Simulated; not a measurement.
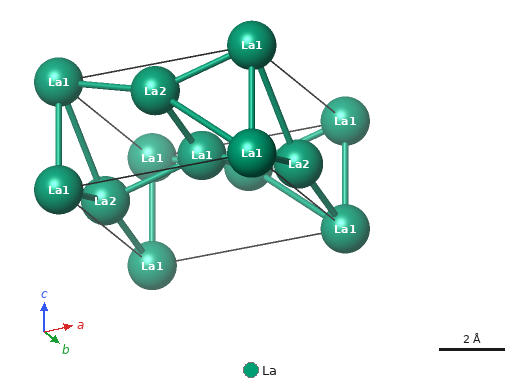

Crystalline La (a generated structure, set up in I4_1/amd), before the relaxation. Style: ball-and-stick. Shown: the conventional cell (2 times the calculation's cell), from a free direction. Lengths and directions refer to the drawn axes.

Phase: beta-Sn type.

The calculation used DFT, PBE, plane waves (420 eV) with PAW, scalar-relativistic.

The input:
```yaml
crystal:
  lattice:
    - [-3.3012070246, 3.3012070246, 1.8024590354]
    - [3.3012070246, -3.3012070246, 1.8024590354]
    - [3.3012070246, 3.3012070246, -1.8024590354]
  atoms:
    - { symbol: La, position: [0.0, 0.0, 0.0] }
    - { symbol: La, position: [0.75, 0.25, 0.5] }
hamiltonian:
  xc: pbe
  pseudopotentials:
    kind: paw
    paw:
      La: "pseudopotentials/La.paw"
basis:
  ecutwfc: 420
  fft_grid_basis: typed
kpoints:
  mp_grid: { grid: [10, 10, 7], shift: [0, 0, 0] }
magnetization:
  spin_polarized: false
scf:
  occupations: { method: fermi_dirac, width: 0.1 }
relax:
  max_steps: 60
  f_tol: 0.01
  cell: {}
```

Run as
```bash
dft run input.yaml --threads 1 --pin off --max-ram 3584MiB --backend cpu --events-out ev --progress --plain --runs-dir out
```

**Where does the relaxation end?**

The energy falls by 277 meV per atom in 26 accepted moves (30 points after the start). The pressure goes from −1.64 to 0.00 GPa. The line search rejected the trial step at point 18 of the run, counted from 0. At 3 points the geometry stayed and the basis and grid were re-selected for the new cell (energy shift of 21.3 meV per atom at most each time). The largest moves relative to the cell, 0.27 Å, are those of La1 and La2. La1 goes along [−1 1 0]. Cell: a = b 6.602 → 7.177 Å (+8.7 %), c 3.605 → 3.777 Å (+4.8 %), α 90.0° → 74.8°, β 90.0° → 74.8°, γ 90.0° → 54.2°. Volume −4.0 %. Among the contacts that change: La1–La1 5.004 → 3.778 Å, La1–La2 4.267 → 3.753 Å, La1–La2 (another image) 3.422 → 3.751 Å, La1–La1 (another image) 3.605 → 3.777 Å. New near contacts form: La1–La1 (5.00 → 3.78 Å), La2–La2 (5.00 → 3.78 Å). The space group (tolerance 0.01 Å) goes from I4_1/amd (No. 141) to P6_3/mmc (No. 194).

Step by step:

```
step  E − E(0), meV/atom  largest force component, eV/Å  pressure, GPa  volume, Å³/atom                      note
   0                0.00                         0.0000          -1.64           39.286                          
   1              -18.56                         0.0000          -0.69           37.365                          
   2              -29.09                         0.0018           0.34           35.339                          
   3              -29.66                         0.0003           0.03           35.711                          
   4              -29.68                         0.0016           0.00           35.741                          
   5              -29.73                         0.0034          -0.04           35.780                          
   6              -32.52                         0.0183          -0.09           35.813                          
   7              -38.96                         0.0114           0.04           35.771                          
   8              -40.62                         0.0159           0.43           35.750                          
   9              -42.55                         0.0063          -0.03           36.253                          
  10              -45.22                         0.0099           0.01           36.270                          
  11              -57.49                         0.0058           0.23           36.192                          
  12              -79.71                         0.0207           0.34           36.216                          
  13             -102.79                         0.0210           0.41           36.314                          
  14             -129.42                         0.0002           0.44           36.513                          
  15             -168.10                         0.0281           0.56           36.392                          
  16             -207.73                         0.0125           0.63           35.983                          
  17             -223.26                         0.0088           0.13           36.177                          
  18             -222.76                         0.0080           0.18           36.176                  rejected
  19             -224.86                         0.0198           0.03           36.350                          
  21             -225.60                         0.0069          -0.02           36.344                          
  22             -225.67                         0.0002           0.02           36.279                          
  23             -246.96                         0.0001           0.70           36.279  same geometry, new basis
  24             -259.40                         0.0169           0.46           36.822                          
  25             -270.16                         0.0251           0.06           37.563                          
  26             -276.38                         0.0138           0.19           37.387                          
  27             -276.81                         0.0033           0.00           37.660                          
  28             -277.44                         0.0033           0.04           37.660  same geometry, new basis
  29             -277.49                         0.0009           0.00           37.714                          
  30             -277.49                         0.0009           0.00           37.714  same geometry, new basis
```

The structure at the end:

```
La
1.0
    -2.08796    2.53893    1.86150
     2.53893   -2.08796    1.86150
     4.25331    4.25331   -1.03555
La
2
Direct
  0.04138 0.95862 0.00000
  0.70862 0.29138 0.50000
```

The end point in the same view:

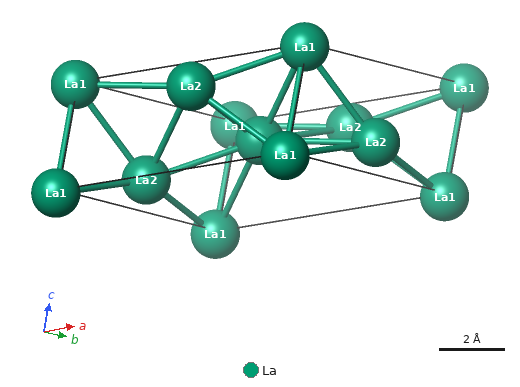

The PBE relaxation behind this (2 atoms in its input) needed 12 min on one thread of Intel Xeon Platinum 8259CL (Skylake/Cascade Lake). The host was shared, and the program was a development build.
